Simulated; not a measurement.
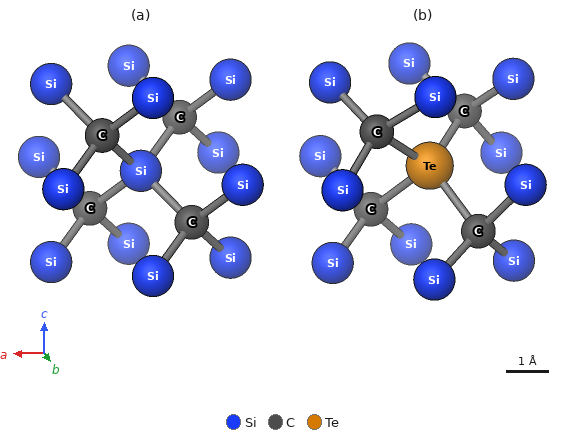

Left: perfect SiC. Right: the same region with one point defect, after relaxing the atoms in a supercell of 64 sites. Style: ball-and-stick. Shown: the atoms within 3.3 Å of one point, from a free direction.

These are results of DFT, PBEsol, PAW, plane waves, not measurements. Settings: plane-wave cutoff 420 eV; k-point mesh 1 × 1 × 1; mesh shifted by (0.25, 0.25, 0.25); no spin polarisation. Fermi-Dirac smearing of 0.01 eV. The axes drawn are those of the host's conventional cell.

> Which defect is it?

A silicon atom is replaced by tellurium.

The charge state of the cell is 0.

> How does the lattice respond?

In the host the Si atom has 4 C at 1.89 Å; the Te atom ends with 4 C at 2.06 to 2.19 Å. Of the host's atoms, a carbon atom moves furthest from its site, by 0.25 Å. The Te atom itself moves about 0.26 Å from where it was put, the exact value depending on how a shift of the host is counted.

Time and hardware: the PBEsol relaxation behind this (64 atoms in its input) took 41 s of wall time on 7 threads of Arm Neoverse V2. The machine was shared, so the time is rough. The program was a development build.
